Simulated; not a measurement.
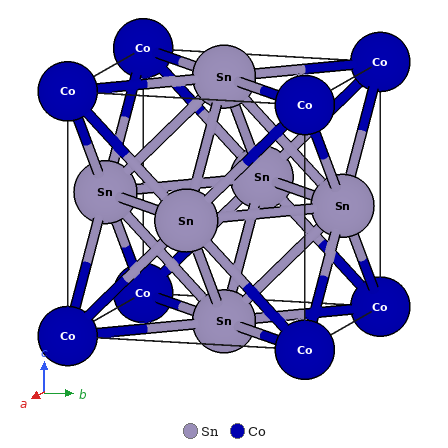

System: CoSn₃, space group Pm-3m (No. 221) (cell built by us, not taken from a database). The picture shows the cell.

The given structure:
```xyz
4
Lattice="4.4936 0.0000 0.0000 0.0000 4.4936 0.0000 0.0000 0.0000 4.4936" Properties=species:S:1:pos:R:3 pbc="T T T"
Sn    0.0000    2.2468    2.2468
Sn    2.2468    0.0000    2.2468
Sn    2.2468    2.2468    0.0000
Co    0.0000    0.0000    0.0000
```

How it was computed, with an electronic-structure code: several magnetic starts of one crystal ranked at fixed atoms, signs over the magnetic atoms (u up, d down), a propagation vector with a half doubling the cell with reversed moments; plane-wave DFT of a periodic cell. Level: r2SCAN.

- cell charge: 0 e
- exact exchange fraction: 0
- potentials: PAW default
- wave cutoff: 500 eV
- k mesh: 10x10x10
- occupation rule: Gaussian
- occupation width: 0.1 eV

The k mesh is that of the cell as given; doubled cells use half as many points along the doubled vectors; key: 1 = non-magnetic; 2 = ferromagnetic; 3 = parallel large; 4 = antiferromagnetic doubled q=(0 0 1/2); 5 = antiferromagnetic doubled q=(0 1/2 1/2); 6 = parallel small.

What does the calculation give for the energy above the lowest of each magnetic start?

Among these starts the lowest is no. 4; the next, no. 5, is 4 meV/atom higher.

```tsv
magnetic start	energy above the lowest (meV/atom)	largest site moment (μB)	final order
no. 1	162	0.000	non-magnetic
no. 2	16	2.048	ferromagnetic
no. 3	16	2.048	ferromagnetic
no. 4	0	2.068	antiferromagnetic
no. 5	4	2.110	antiferromagnetic
no. 6	16	2.048	ferromagnetic
```

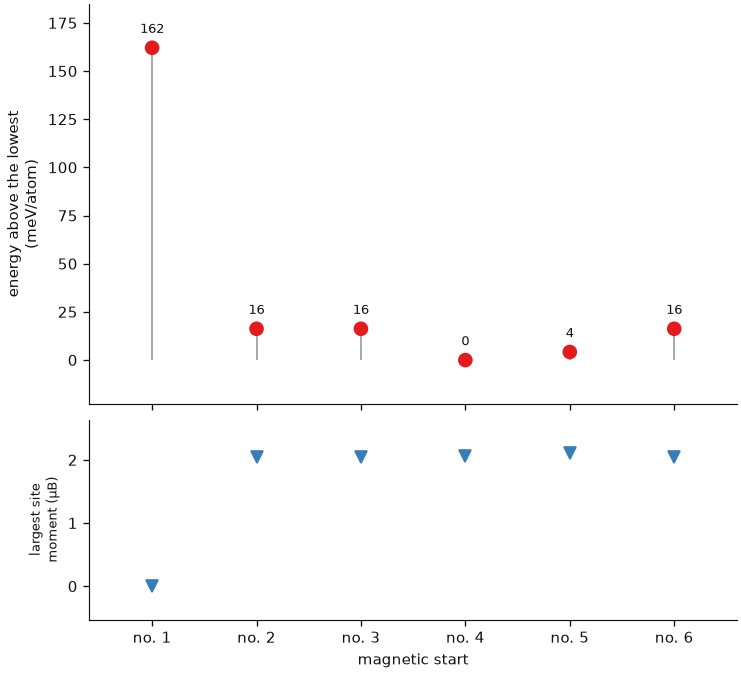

Keep in mind: not tested for a lower state; the state may not be the lowest.

Run times: 6 timed runs behind this (r2SCAN single point; inputs of 4 to 8 atoms) took 50 s to 8.2 min of wall time each (median 3.4 min), on one thread of Intel Xeon at 2.5 GHz (Skylake/Cascade Lake). Launch command: `dft run input.yaml --threads 1 --pin off --max-ram 2560MiB --backend cpu --events-out ev --progress --plain --runs-dir out`. The hosts were shared, so the times are rough. The program was a development build.
